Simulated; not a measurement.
Structure of Zn:

```yaml
crystal:
  lattice:
    - [2.66225, 0.00000, 0.00000]
    - [0.00000, 2.66225, 0.00000]
    - [0.00000, 0.00000, 2.66225]
  atoms:
    - { symbol: Zn, position: [0.00000, 0.00000, 0.00000] }
```

It is based on the end point of a relaxation with DFT, revPBE, plane waves (420 eV) with PAW, scalar-relativistic; the starting structure was generated, so it need not be a known form of this composition.

### Which powder rings are expected with λ = 0.4133 Å and a flat detector at 450 mm? List the innermost 5, leaving out those under 3 % of the strongest.

```json
{"ring": "1", "radius": "70.5 mm", "2θ (°)": "8.90", "d (Å)": "2.66", "hkl": "100"}
{"ring": "2", "radius": "100.6 mm", "2θ (°)": "12.60", "d (Å)": "1.882", "hkl": "110"}
{"ring": "3", "radius": "124.4 mm", "2θ (°)": "15.45", "d (Å)": "1.537", "hkl": "111"}
{"ring": "4", "radius": "145.0 mm", "2θ (°)": "17.86", "d (Å)": "1.331", "hkl": "200"}
{"ring": "5", "radius": "163.7 mm", "2θ (°)": "19.99", "d (Å)": "1.191", "hkl": "210"}
```

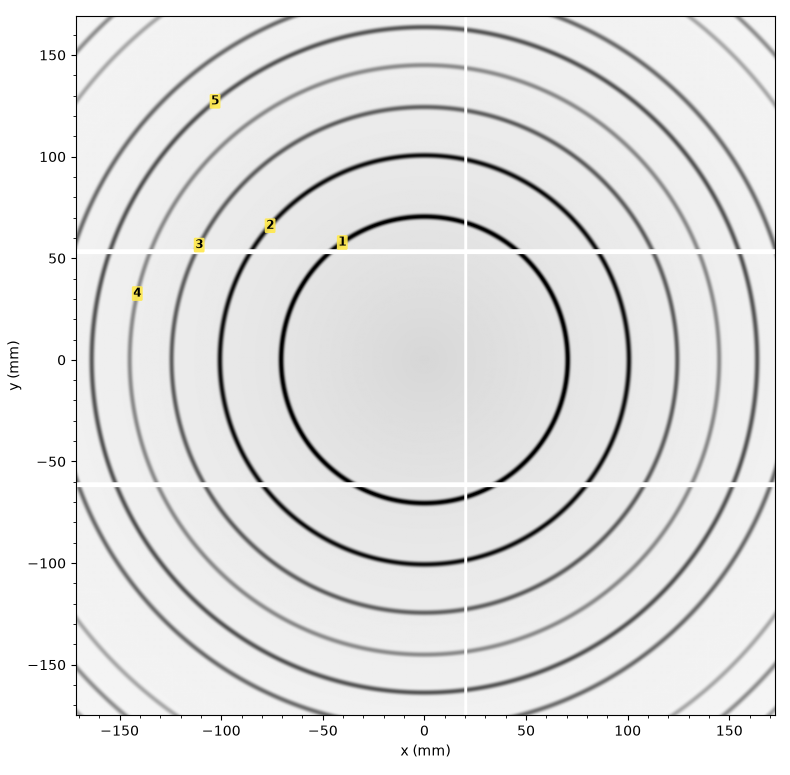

Simulated X-ray powder rings on a flat area detector normal to the beam: λ = 0.4133 Å, sample-to-detector distance 450 mm, axes in mm from the beam centre, for a fine-grained powder without texture. Kinematic intensities with B = 0.5 Å² for all atoms, without absorption; brightness goes as intensity to the power 0.4, clipped at the top. Reflections closer than the ring width show as one ring. The numbers mark the rings of the table.

The revPBE relaxation behind this took 3.1 s of wall time on 2 threads of Intel Xeon Platinum 8259CL (Skylake/Cascade Lake). The host was shared with other jobs. The program was a development build.
